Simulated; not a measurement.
## Single-point calculation of VClO (part 1 of 3)

System: VClO (P1, 6 atoms in the cell).
Method: DFT, PBE, plane waves, PAW, Ueff = 3.31 eV on V d, spin-polarised.

The structure is a deliberately distorted cell. Figures and captions count atoms from 1; the log counts them from 0 in places.

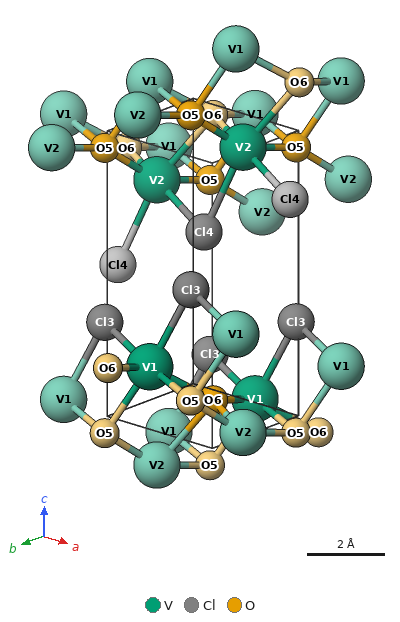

Figure 1. The structure (ball-and-stick view of the cell of the calculation, seen at an oblique angle; neighbours outside the cell are drawn fainter; atoms are numbered from 1 in the order of the input).

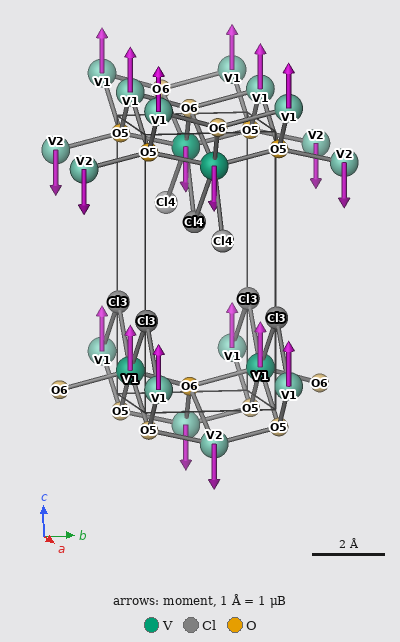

Figure 2. Magnetic moments of the sites as pink arrows (ball-and-stick view of the cell of the calculation, set on other vectors, seen slightly off an axis; neighbours outside the cell are drawn fainter; atoms are numbered from 1 in the order of the input); small moments hardly show. The run is collinear, so the axis drawn is arbitrary. Site moments: V2 (−1.32 μB); V1 (1.31 μB). They are counted near the atoms and needn't add up to the moment of the cell.

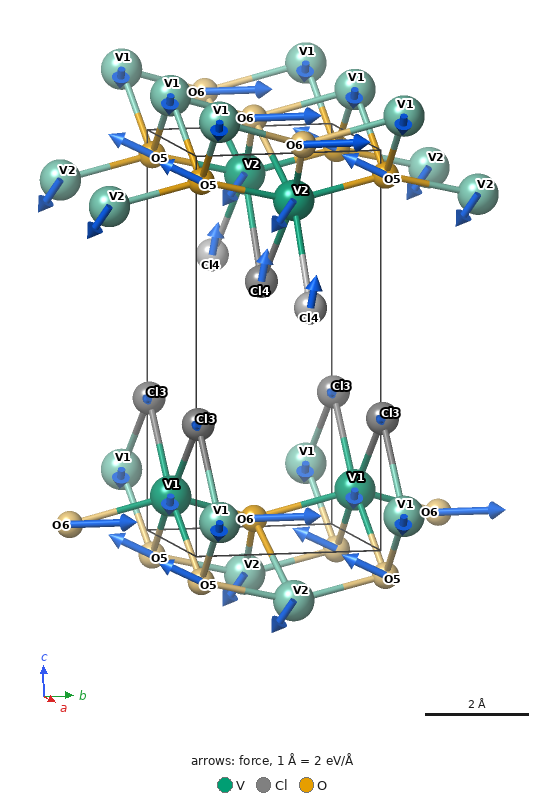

Figure 3. Forces on the atoms as blue arrows (ball-and-stick view of the cell of the calculation, set on other vectors, seen slightly off an axis; neighbours outside the cell are drawn fainter; atoms are numbered from 1 in the order of the input). The largest act on O6 (2.99 eV/Å); O5 (1.91 eV/Å); V2 (1.68 eV/Å); Cl4 (1.33 eV/Å), among others. The geometry is not a stationary point of this energy.

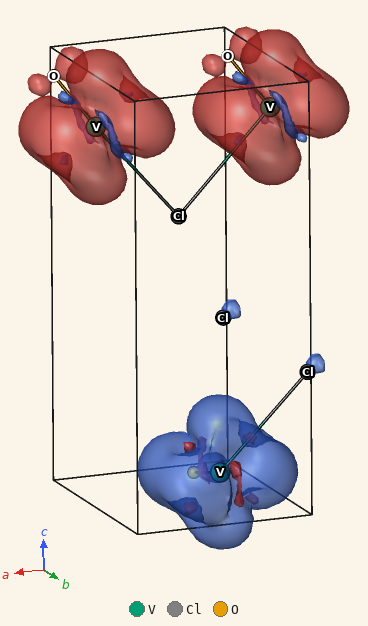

Figure 4. Isosurfaces of the spin density at +0.03 (blue) and −0.03 e/Å³ (red), seen at an oblique angle. Sticks mark near contacts. The outline is the cell set on symmetry axes of the magnetic structure. The cell of the calculation (6 atoms) carries 0.0 μB net. The fields are those of the smooth PAW valence density.

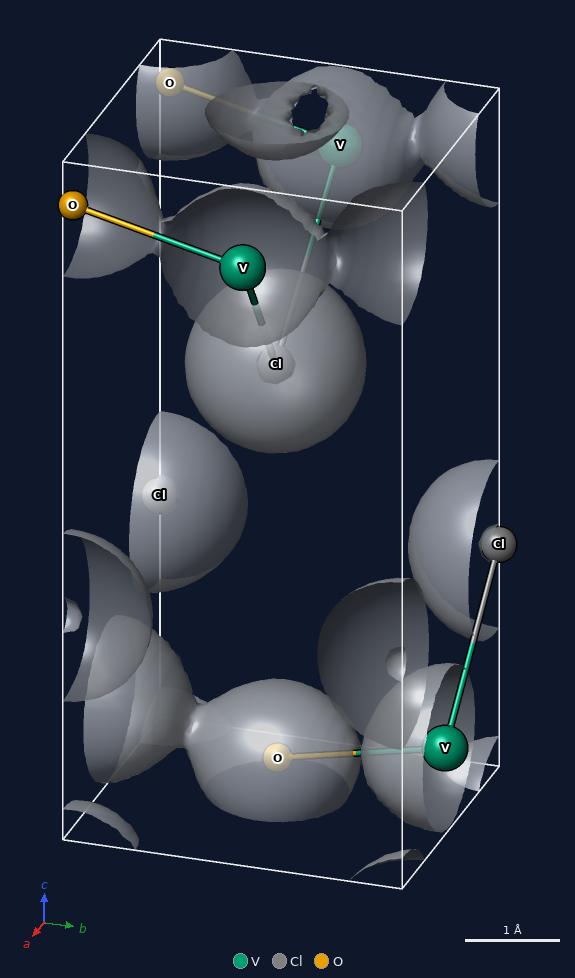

Figure 5. Isosurface of the valence charge density (pseudo) at 0.6 e/Å³ (grey), seen at an oblique angle. Sticks mark near contacts. The outline is the cell set on symmetry axes of the magnetic structure. At this value the density is joined into chains; it holds about 75 % of the electrons treated as valence (semicore included). It is pinched off along the V–Cl (2.36 Å), V–O (2.06 Å) and V–O (2.15 Å) contacts. On the grid the lowest density along these lines, outside the cores, is 0.71 e/Å³ (V–O, 1.93 Å), 0.44 e/Å³ (V–Cl, 2.36 Å), 0.52 e/Å³ (V–O, 2.06 Å) and 0.42 e/Å³ (V–O, 2.15 Å).

The input that produced these results follows, with the program's output.

Input:
```yaml
crystal:
  lattice:
    - [3.787469, 0.033007, 0.034307]
    - [0.028816, 3.331013, -0.000131]
    - [0.071791, -0.000313, 7.940958]
  atoms:
    - { symbol: V, position: [0.011376, 0.518608, 0.119784], spin: 2.0 }
    - { symbol: V, position: [0.470766, 0.996668, 0.881659], spin: -1.0 }
    - { symbol: Cl, position: [0.995583, 0.021264, 0.331267], spin: 2.0 }
    - { symbol: Cl, position: [0.515075, 0.504552, 0.647283], spin: 0.5 }
    - { symbol: O, position: [0.972074, 0.993749, 0.936871], spin: 4.0 }
    - { symbol: O, position: [0.533357, 0.419339, 0.049899], spin: 4.0 }
kpoints:
  mp_grid: { grid: [5, 5, 3], shift: [0.0, 0.0, 0.5] }
magnetization:
  spin_polarized: true
scf:
  occupations: { method: fermi_dirac, width: 0.1491 }
hamiltonian:
  pseudopotentials: { kind: paw }
  xc: pbe
  hubbard:
    projectors: all-electron-ortho-atomic
    sites: [{ species: V, l: d, u_eff: 3.31 }]
    double_counting: amf
basis:
  ecutwfc: 420
output:
  forces: true
  stress: true
  eigenvalues: true
  write_density: true
  write_potential: true
  elf: true
  volumetric_format: npy
```

Run as:
```bash
dft run input.yaml --threads 1 --pin off --max-ram 2560MiB --backend cpu --events-out ev --progress --plain --runs-dir out
```

Log:
```
V: projections on atomic orbitals take those of the free atom [Ne] 3s2 3p6 3d3 4s2, of charge +0.00 (hamiltonian.pseudopotentials.projection_atoms); the dataset's partial waves leave at most 5.8e-7 of an orbital's norm unspanned inside its sphere
Cl: projections on atomic orbitals take those of the free atom [Ne] 3s2 3p5, of charge +0.00 (hamiltonian.pseudopotentials.projection_atoms); the dataset's partial waves leave at most 2.1e-7 of an orbital's norm unspanned inside its sphere
O: projections on atomic orbitals take those of the free atom [He] 2s2 2p4, of charge +0.00 (hamiltonian.pseudopotentials.projection_atoms); the dataset's partial waves leave at most 1.9e-8 of an orbital's norm unspanned inside its sphere
band count auto-derived: 41 (N_el = 52.0; filled up to band 26; 40 by the electrons, moments and atoms)
Engine: dft, aarch64-unknown-linux-gnu
Pseudopotentials: kind: paw
Pseudopotential: V, paw, valence charge 13, recommended cutoff 420 eV (normal), V.paw
Pseudopotential: Cl, paw, valence charge 7, recommended cutoff 420 eV (normal), Cl.paw
Pseudopotential: O, paw, valence charge 6, recommended cutoff 420 eV (normal), O.paw
Functional definition: PBE
  parameter kappa = 0.804
  parameter beta = 0.06672455060314922
  exchange = pbe_x(kappa = kappa, mu = beta*pi^2/3)
  correlation = pbe_c(beta = beta)
Crystal: 6 atoms, lattice volume = 100.168 Å³
Basis set: ecut = 420 eV, 1979 PW (Γ), exchange–correlation on 54×48×108 points (8 copies of the dense FFT grid, shifted against one another)
Bands: 41, of which v1, the nominal top of the filled ones, is band 26 counted from 1 (25 counted from 0)
Symmetry: 1 space group operations
Space group: P1 (ITA 1), of the structure as read, at distance tolerance 4.6e-5 Å
Magnetic group: BNS 1.1 (UNI 1), of the structure as read, at distance tolerance 4.6e-5 Å
k-points: 38 of 75 (time reversal used)
Non-local potential: V, projectors of the file, l = 0: 3, l = 1: 2, l = 2: 3, l = 3: 1
Non-local potential: Cl, projectors of the file, l = 0: 2, l = 1: 2, l = 2: 2
Non-local potential: O, projectors of the file, l = 0: 2, l = 1: 2, l = 2: 1
PAW form: soft (Blöchl's): semilocal exchange-correlation on the pseudo side does not see the compensation charge
PAW one-centre angular grid: V, 590 points (default); XC on 64 Gauss nodes
PAW one-centre angular grid: Cl, 110 points (default); XC on 64 Gauss nodes
PAW one-centre angular grid: O, 110 points (default); XC on 64 Gauss nodes
Initial density: superposition of atomic densities (chi_scale 0.1, normalization cell, long waves kept (reshape's long-wave potential 0.57 eV rms))
Starting moments: Σ|m| = 13.5 μB on 6 of 6 sites
Initial wavefunctions: pseudopotential atomic-orbital guess
Functional: x = pbe(κ = 0.804, μ = 0.2195149727645171), c = pbe(β = 0.06672455060314922)
```

The run behind this (6 atoms in its input) needed 3.3 min (wall time) on one thread of Arm Neoverse V2, with a peak memory of 0.99 GiB. The host was shared, and the program was a development build.
